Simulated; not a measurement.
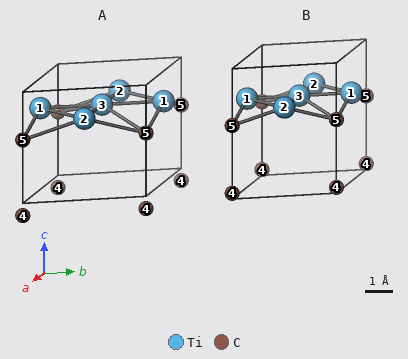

Two geometries of solid Ti3C2 (a generated structure, set up in P6mm) (coarse preliminary run), drawn at one scale. One is the start of a relaxation, the other its converged end. The picture is a ball-and-stick view of the cell of the calculation, seen slightly off an axis.

Method: DFT PBE, scalar-relativistic, plane waves, PAW. Set-up: plane-wave cutoff 420 eV; k-point mesh 6 × 6 × 4; occupations gaussian; smearing width 0.1 eV; no spin polarisation; cell and atoms relaxed; force threshold 0.04 eV/Å; at most 70 steps.

### Which one is relaxed?

Structure A is the relaxed one. The largest move relative to the cell is that of C4, 0.65 Å along −c. By element the largest moves are C 0.65 Å, Ti 0.21 Å. The volume changes by +19.4 %, with a = b 3.995 → 4.722 Å (+18.2 %), c 4.978 → 4.253 Å (−14.6 %). Among the contacts that change: C4–C5 2.387 → 1.365 Å, Ti1–C5 2.079 → 2.457 Å, Ti1–Ti2 1.997 → 2.361 Å, Ti1–C4 2.696 → 2.457 Å. New near contacts form, among them: C4–C5 (2.39 → 1.36 Å). Among the angles between lasting bonds that change: Ti1–C4–Ti1 95.6° → 147.8°, Ti1–C4–Ti2 79.8° → 112.6°. The space group (tolerance 0.01 Å) goes from P6mm (No. 183) to P6/mmm (No. 191). Over 11 accepted moves (13 points after the start) the energy falls by 8.854 eV per cell of the calculation. The largest force component goes from 3.4 to 0.002 eV/Å. The pressure goes from 49.98 to −0.17 GPa. At 2 points the geometry stayed and the basis and grid were re-selected for the new cell (energy shift of 0.130 eV per cell of the calculation at most each time).

Limits of the set-up: without a dispersion correction the spacing of layers or molecules that only dispersion holds together is unreliable.

Run time: the PBE cell relaxation behind this (5 atoms in its input) took 26 s on one thread of AMD EPYC 9R45 (Zen 5), with a peak memory of 0.38 GiB. Launch command: `dft run input.yaml --threads 1 --pin off --max-ram 2560MiB --backend cpu --events-out ev --progress --plain --runs-dir out`. The host was shared, and the program was a development build.
